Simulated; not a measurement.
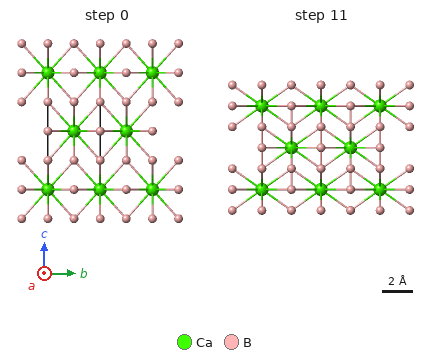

The structure of crystalline CaB₃ (built on the TiAl3 (D0_22)_139 type) before (left) and after (right) a relaxation, at one scale.

The picture is a ball-and-stick view of the conventional cell (2 times the calculation's cell), repeated 1 × 2 × 1 with one cell outlined, seen along the a axis. Lengths and directions refer to the drawn axes.

Case: TiAl3 (D0_22) type (I4/mmm, No. 139).

Method: DFT PBE, scalar-relativistic, plane waves, PAW.

Input
```yaml
crystal:
  lattice:
    - [-1.7494337605, 1.7494337605, 3.9078260625]
    - [1.7494337605, -1.7494337605, 3.9078260625]
    - [1.7494337605, 1.7494337605, -3.9078260625]
  atoms:
    - { symbol: Ca, position: [0.0, 0.0, 0.0] }
    - { symbol: B, position: [0.5, 0.5, 0.0] }
    - { symbol: B, position: [0.25, 0.75, 0.5] }
    - { symbol: B, position: [0.75, 0.25, 0.5] }
basis:
  ecutwfc: 420
kpoints:
  mp_grid: { grid: [18, 18, 18] }
hamiltonian:
  xc: pbe
scf:
  occupations: { method: gaussian, width: 0.1 }
output:
  forces: true
  stress: true
  eigenvalues: true
relax:
  adjacent_minimum: "off"
  f_tol: 0.01
  max_steps: 80
  cell: { stress_tol: 0.05 }
```

Command:
```bash
dft run input.yaml --threads 1 --pin off --max-ram 2560MiB --backend cpu --events-out ev --progress --plain --runs-dir out
```

**Summarise the run.**

After 9 accepted moves (11 points after the start) the energy has fallen by 0.598 eV per cell of the calculation. All forces vanish by symmetry, so only the cell relaxes. Pressure: −0.08 GPa at the start and 0.00 GPa at the end. At 2 points the geometry stayed and the basis and grid were re-selected for the new cell (energy shift of 13.8 meV per cell of the calculation at most each time). No atom moves by more than 0.005 Å relative to the cell. The volume changes by −8.5 %, with a = b 3.499 → 3.956 Å (+13.1 %), c 7.816 → 5.596 Å (−28.4 %). Among the contacts that change: Ca1–B2 3.908 → 2.798 Å, Ca1–Ca1 3.499 → 3.956 Å, Ca1–B2 (another image) 2.474 → 2.797 Å, Ca1–B3 2.623 → 2.423 Å. New near contacts form: Ca1–B2 (3.91 → 2.80 Å). Among the angles between lasting bonds that change: Ca1–B4–Ca1 83.7° → 109.5°, Ca1–B4–Ca1 123.7° → 109.5°. The space group (tolerance 0.01 Å) goes from I4/mmm (No. 139) to Fm-3m (No. 225).

Timing: the PBE cell relaxation behind this (4 atoms in its input) took 1.8 min of wall time on one thread of Intel Xeon 6975P-C (Granite Rapids), with a peak memory of 0.7 GiB. The host was shared with other jobs. The program was a development build.
